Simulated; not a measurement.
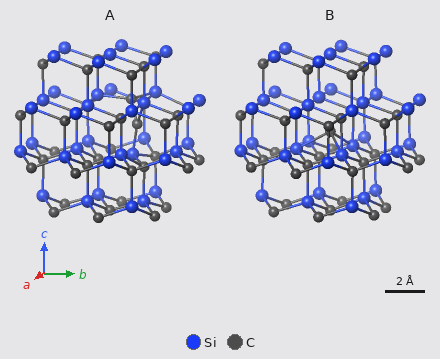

Two geometries of a defect cell of composition Si₉₆C₉₇ (cell charge −1), drawn at one scale. One is the start of a relaxation, the other its converged end. The picture is a ball-and-stick view of the atoms within 5.8 Å of the atom that moves most (axes of the cell of the calculation (origin shifted)), seen slightly off an axis.

These are results of DFT, PBEsol, PAW, plane waves, not measurements. Settings: plane-wave cutoff 420 eV; k-point mesh 1 × 1 × 1; mesh shifted by (0.25, 0.25, 0.25); collinear spin; atoms relaxed in a fixed cell; force threshold 0.03 eV/Å; at most 80 steps.

Which geometry has the lower energy?

Answer. Structure A is the relaxed one. The largest move is that of a C atom, 1.67 Å roughly along [−3 2 1]. Largest moves by element: C 1.67 Å, Si 0.44 Å. The cell stays as it was. Near-neighbour distances that change, for instance: C–Si 3.912 → 2.542 Å, C–Si 2.044 → 3.406 Å, C–Si 2.346 → 3.597 Å, C–C 2.022 → 3.244 Å. New near contacts form, among them: C–C (2.02 → 1.40 Å), C–Si (2.33 → 1.82 Å). Near contacts open, among them: C–Si (1.87 → 2.88 Å), C–Si (2.04 → 3.41 Å), C–Si (2.06 → 2.95 Å). Among the angles between lasting bonds that change: C–Si–C 172.9° → 105.3°, C–Si–C 75.5° → 110.4°, C–Si–C 109.8° → 92.3°. After 18 geometry steps the energy has fallen by 6.859 eV per cell of the calculation. The largest force component goes from 2.1 to 0.012 eV/Å.

Limits of the set-up: the cell is charged, on a uniform background, and energies carry no finite-size correction.

Timing: the run behind this (193 atoms in its input, 3 SCF iterations) took 42 s on one NVIDIA GB200 GPU, with 8 threads of Arm Neoverse V2. The command was `dft run in.yaml --threads 8 --pin off --max-ram 118750MiB --runs-dir r --events-out ev --progress --plain --backend cuda --devices 0, --max-vram 170GiB`. The host was shared, so the time is rough. The program was a development build.
